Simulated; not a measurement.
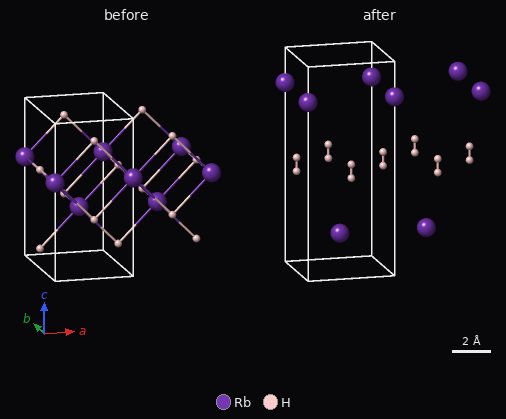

The structure of a crystal of RbH2 (a generated structure, set up in Pmmn) before (left) and after (right) a relaxation, at one scale.

A ball-and-stick model of the cell of the calculation, repeated 2 × 1 × 1 with one cell outlined, seen slightly off an axis.

Level of theory: DFT PBE, scalar-relativistic, plane waves, PAW.

The input:
```yaml
crystal:
  lattice:
    - [4.32852233, 0.0, 0.0]
    - [0.0, 6.12145499, 0.0]
    - [0.0, 0.0, 8.65704467]
  atoms:
    - { symbol: Rb, position: [0.0, 0.0, 0.625] }
    - { symbol: Rb, position: [0.5, 0.5, 0.375] }
    - { symbol: H, position: [0.0, 0.5, 0.625] }
    - { symbol: H, position: [0.5, 0.0, 0.375] }
    - { symbol: H, position: [0.0, 0.5, 0.125] }
    - { symbol: H, position: [0.5, 0.0, 0.875] }
basis:
  ecutwfc: 420
kpoints:
  mp_grid: { grid: [10, 6, 6] }
hamiltonian:
  xc: pbe
scf:
  occupations: { method: gaussian, width: 0.1 }
output:
  forces: true
  stress: true
  eigenvalues: true
relax:
  adjacent_minimum: "off"
  f_tol: 0.01
  max_steps: 80
  cell: { stress_tol: 0.05 }
```

Run as
```bash
dft run input.yaml --threads 1 --pin off --max-ram 2048MiB --backend cpu --events-out ev --progress --plain --runs-dir out
```

> Summarise the run.

The energy falls by 868 meV per atom in 44 accepted moves (47 points after the start). The largest force component goes from 0.35 to 0.0049 eV/Å. The pressure goes from −0.85 to 0.00 GPa. The line search rejected the trial step at point 12 of the run, counted from 0. The SCF was repeated twice at an unchanged geometry on a basis and grid sized afresh for the cell, which shifted the energy by 6.5 meV per atom at most. The largest moves relative to the cell, 4.03 Å, are those of H5 and H6. H6 goes along −c. By element the largest moves are H 4.03 Å, Rb 2.47 Å. The volume changes by +14.4 %, with a 4.329 → 4.786 Å (+10.6 %), b 6.121 → 4.659 Å (−23.9 %), c 8.657 → 11.774 Å (+36.0 %). Among the contacts that change: H3–H5 4.329 → 0.755 Å, Rb1–H4 3.061 → 4.935 Å, Rb1–H6 3.061 → 4.290 Å, Rb1–H3 3.061 → 4.267 Å. New near contacts form: H3–H5 (4.33 → 0.76 Å), H4–H6 (4.33 → 0.76 Å). The space group stays Pmmn (No. 59).

Cost: the PBE cell relaxation behind this (6 atoms in its input) took 14 min of wall time on one thread of Arm Neoverse V2, with a peak memory of 0.66 GiB. The host was shared with other jobs. The program was a development build.
